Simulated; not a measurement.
**BN: single-point calculation**

- system: BN (12 atoms in the cell)
- method: DFT, PBEsol, plane waves, PAW, no spin polarisation

The structure was built on a prototype by a generator; it need not be a known phase. Figures and captions count atoms from 1; the log counts them from 0 in places.

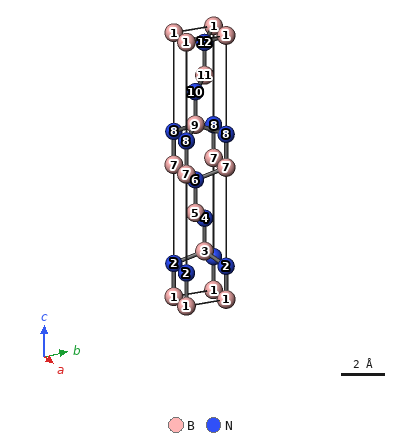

Figure 1. The structure as given in the input (ball-and-stick view of the cell of the calculation, seen slightly off an axis; atoms are numbered from 1 in the order of the input).

Key numbers

```tsv
quantity	value
outcome	converged
space group (tolerance 0.01 Å)	P6₃mc (186)
electrons treated	48
free energy	−3202.9656 eV
Fermi energy	13.822 eV
gap on the k-point mesh	5.04 eV
pressure	0.00 GPa
largest force (length of the vector)	under 0.001 eV/Å
hardware	1 thread of Arm Neoverse V2, 24 GiB of memory available, shared host
wall time	7 s
peak memory	0.32 GiB
```

Remarks

Settings chosen away from the usual ones: scf.mixing.preconditioner set to kerker.

The input
```yaml
crystal:
  lattice:
    - [2.5465809693, 0.0, 0.0]
    - [-1.2732904847, 2.2054038122, 0.0]
    - [0.0, 0.0, 12.5294668932]
  atoms:
    - { symbol: B, position: [0.0, 0.0, -0.0002746964] }
    - { symbol: "N", position: [0.0, 0.0, 0.1253732247] }
    - { symbol: B, position: [0.3333333333, 0.6666666667, 0.1671160404] }
    - { symbol: "N", position: [0.3333333333, 0.6666666667, 0.2917009642] }
    - { symbol: B, position: [0.6666666667, 0.3333333333, 0.3332252163] }
    - { symbol: "N", position: [0.6666666667, 0.3333333333, 0.4578592508] }
    - { symbol: B, position: [0.0, 0.0, 0.4997253036] }
    - { symbol: "N", position: [0.0, 0.0, 0.6253732247] }
    - { symbol: B, position: [0.6666666667, 0.3333333333, 0.6671160404] }
    - { symbol: "N", position: [0.6666666667, 0.3333333333, 0.7917009642] }
    - { symbol: B, position: [0.3333333333, 0.6666666667, 0.8332252163] }
    - { symbol: "N", position: [0.3333333333, 0.6666666667, 0.9578592508] }
basis:
  ecutwfc: 420
kpoints:
  mp_grid: { grid: [12, 12, 2] }
hamiltonian:
  xc: pbesol
scf:
  occupations: { method: gaussian, width: 0.02 }
  mixing: { preconditioner: kerker }
output:
  forces: true
  eigenvalues: true
  stress: true
```

Launched with:
```bash
dft run input.yaml --threads 1 --pin off --max-ram 2560MiB --backend cpu --events-out ev --progress --plain --runs-dir out
```

Log
```
Engine: dft, aarch64-unknown-linux-gnu
Pseudopotentials: kind: paw
Pseudopotential: B, paw, valence charge 3, recommended cutoff 420 eV (normal), B.paw
Pseudopotential: N, paw, valence charge 5, recommended cutoff 420 eV (normal), N.paw
Functional definition: PBEsol
  exchange = pbesol_x
  correlation = pbesol_c
Crystal: 12 atoms, lattice volume = 70.368 Å³
Basis set: ecut = 420 eV, 1415 PW (Γ), exchange–correlation on 36×36×180 points (8 copies of the dense FFT grid, shifted against one another)
Bands: 36, of which v1, the nominal top of the filled ones, is band 24 counted from 1 (23 counted from 0)
Symmetry: 12 space group operations
Space group: P63mc (ITA 186), of the structure as read, at distance tolerance 4.1e-5 Å
k-points: 38 of 288
Non-local potential: B, projectors of the file, l = 0: 2, l = 1: 2, l = 2: 1
Non-local potential: N, projectors of the file, l = 0: 2, l = 1: 2, l = 2: 1
PAW form: soft (Blöchl's): semilocal exchange-correlation on the pseudo side does not see the compensation charge
PAW frozen core: B, regenerated for the run's functional, and the local potential with it (the file was generated under x = pbe(κ = 0.804, μ = 0.2195149727645171), c = pbe(β = 0.06672455060314922))
PAW frozen core: N, regenerated for the run's functional, and the local potential with it (the file was generated under x = pbe(κ = 0.804, μ = 0.2195149727645171), c = pbe(β = 0.06672455060314922))
PAW one-centre angular grid: B, 110 points (default); XC on 64 Gauss nodes
PAW one-centre angular grid: N, 110 points (default); XC on 64 Gauss nodes
Initial density: superposition of atomic densities (neutral atoms: chi_scale 0, normalization atom), corrected by the library's trained network
Initial wavefunctions: pseudopotential atomic-orbital guess
Functional: x = pbesol(κ = 0.804, μ = 0.12345679012345678), c = pbesol(β = 0.046)
SCF iter   1: F=—  HF=-3202.984091 eV  |F-HF|=—  |Δ(HF+E_count)|=         —  Δρ=1.03e-2  dr2=5.88e-2  ethr=1.77e-3  ⟨swp⟩=6.7  Hψ=6340  notcnv=0  defer=45
SCF iter   2: F=—  HF=-3202.967925 eV  |F-HF|=—  |Δ(HF+E_count)|=   1.62e-2  Δρ=3.33e-3  dr2=7.32e-3  ethr=1.23e-4  ⟨swp⟩=2.8  Hψ=2631  notcnv=0  defer=263
SCF iter   3: F=—  HF=-3202.966034 eV  |F-HF|=—  |Δ(HF+E_count)|=   1.89e-3  Δρ=1.26e-3  dr2=1.39e-3  ethr=1.53e-5  ⟨swp⟩=2.7  Hψ=2127  notcnv=0  defer=149
automatic band count: iteration 3 solves 33 bands in place of 36: the levels show a gap, and the empty bands left out lie too high to hold charge; the band table lists the bands solved (type scf.n_extra_bands for more)
SCF iter   4: F=—  HF=-3202.965667 eV  |F-HF|=—  |Δ(HF+E_count)|=   3.67e-4  Δρ=2.08e-4  dr2=1.05e-4  ethr=2.89e-6  ⟨swp⟩=2.7  Hψ=2066  notcnv=0  defer=149
SCF iter   5: F=—  HF=-3202.965645 eV  |F-HF|=—  |Δ(HF+E_count)|=   2.22e-5  Δρ=6.80e-5  dr2=1.60e-5  ethr=2.18e-7  ⟨swp⟩=2.2  Hψ=1535  notcnv=0  defer=149
SCF iter   6: F=—  HF=-3202.965641 eV  |F-HF|=—  |Δ(HF+E_count)|=   3.12e-6  Δρ=2.76e-5  dr2=8.71e-7  ethr=3.33e-8  ⟨swp⟩=2.1  Hψ=1630  notcnv=0  defer=149
SCF iter   7: F=-3202.965641 eV  HF=-3202.965641 eV  |F-HF|=2.37e-8  |Δ(HF+E_count)|=   5.76e-8  Δρ=1.01e-5  dr2=5.04e-8  ethr=2.08e-10  ⟨swp⟩=11.8  Hψ=6428  notcnv=0
SCF 1 converged in 7 iterations: F = -3202.965641 eV  dr2 = 5.04e-8
  greatest PAW one-centre occupation: 0.785 electrons in one spin orbital (limit 2), on the N atom at site 11 (counted from 0), in its partial waves of l = 0
SCF converged after 7 iterations
Free energy (F): -3202.965641 eV
Harris-Foulkes:  -3202.965641 eV  (|F-HF|=2.37e-8)
Internal energy: -3202.965641 eV  (E = F + TS)
E sigma→0 (E₀):  -3202.965641 eV
Fermi energy:    13.822422 eV
--- Per-component energies (eV) ---
  E_band       = 159.134171
  E_kinetic    = 1112.387841
  E_local      = -1044.051196  (includes V_loc(G=0)·N_el)
  E_nonlocal   = 340.623176
  E_hartree    = 290.393104
  E_xc         = -556.701656
  E_vxc        = -695.015302  (∫ρ·V_xc dr)
  E_paw        = -1191.496402  (= ΣΔE_a)
  E_vpaw       = -135.597059  (= ΣTr[D̂ρ^β])
  E_aug_tail   = 0.000598  (compensation charges beyond the density's cutoff)
  E_ewald      = -2154.377965
  E_core_change = 0.256859  (= ΣΔE_core)
  E_smearing   = -0.000000  (= −TS)
  E_closure    = 0.000000  (closes the sum)
  Σ components = -3202.965641   (vs F -3202.965641, Δ=0.00e0)
--- Forces (eV/Å), atoms counted from 1 ---
  atom   1  B      0.00000000     0.00000000     0.00009181
  atom   2  N     -0.00000000     0.00000000    -0.00007529
  atom   3  B     -0.00000000    -0.00000000    -0.00005795
  atom   4  N      0.00000000     0.00000000    -0.00013973
  atom   5  B     -0.00000000    -0.00000000    -0.00000750
  atom   6  N      0.00000000     0.00000000     0.00019405
  atom   7  B     -0.00000000    -0.00000000     0.00009181
  atom   8  N      0.00000000     0.00000000    -0.00007529
  atom   9  B      0.00000000     0.00000000    -0.00005795
  atom  10  N     -0.00000000    -0.00000000    -0.00013973
  atom  11  B      0.00000000     0.00000000    -0.00000750
  atom  12  N     -0.00000000    -0.00000000     0.00019405
  max |Σ_I F_I| component: 1.08e-5 eV/Å
--- Stress (GPa, compression-positive) ---
       -0.003679      -0.000000       0.000000
       -0.000000      -0.003679      -0.000000
       -0.000000       0.000000      -0.003737
  P = ⅓ Tr σ = -0.0037 GPa (-0.037 kbar)
--- Band table (eV; the first three rows and the last of 38) ---
  k-point 0: bands = ["-9.0932", "-8.4445", "-8.3931", "-6.5587", "-6.5131", "-4.8097", "0.3790", "3.2346", "3.2856", "8.1674", "8.1807", "9.2717", "9.2717", "9.6540", "9.6540", "9.7095", "9.7095", "10.6266", "10.6266", "10.7137", "10.7137", "11.2076", "11.3006", "11.3006", "19.9349", "19.9349", "20.0586", "20.4652", "20.5992", "20.5992", "20.8312", "20.8729", "21.0067"]
  k-point 1: bands = ["-8.9233", "-8.9233", "-7.6027", "-7.6027", "-5.4046", "-5.4046", "1.2679", "1.2679", "5.6811", "5.6811", "9.3769", "9.3769", "9.3769", "9.3769", "10.1415", "10.1415", "10.1415", "10.1415", "10.2919", "10.2919", "11.1205", "11.1205", "11.1205", "11.1205", "20.1742", "20.1742", "20.1742", "20.1742", "20.2946", "20.2946", "20.8386", "20.8386", "21.3049"]
  k-point 2: bands = ["-8.9408", "-8.2952", "-8.2439", "-6.4217", "-6.3759", "-4.6944", "0.5306", "3.3351", "3.3876", "8.1082", "8.1334", "8.5712", "8.9617", "9.0096", "9.0577", "9.3906", "9.4294", "10.0550", "10.1625", "10.4479", "10.5179", "10.7290", "11.0596", "11.1619", "19.7035", "20.1481", "20.2054", "20.2093", "20.4677", "20.9264", "20.9397", "21.2883", "21.3428"]
  k-point 37: bands = ["-3.6988", "-3.6988", "-3.6097", "-3.6097", "-3.5636", "-3.5636", "2.2208", "2.2208", "2.3655", "2.3655", "2.7561", "2.7561", "3.9111", "3.9111", "4.4141", "4.4141", "4.7751", "4.7751", "6.8473", "6.8473", "7.2935", "7.2935", "7.7178", "7.7178", "18.4053", "18.4053", "19.5814", "19.5814", "20.9814", "20.9814", "23.5317", "23.5317", "24.2027"]
```
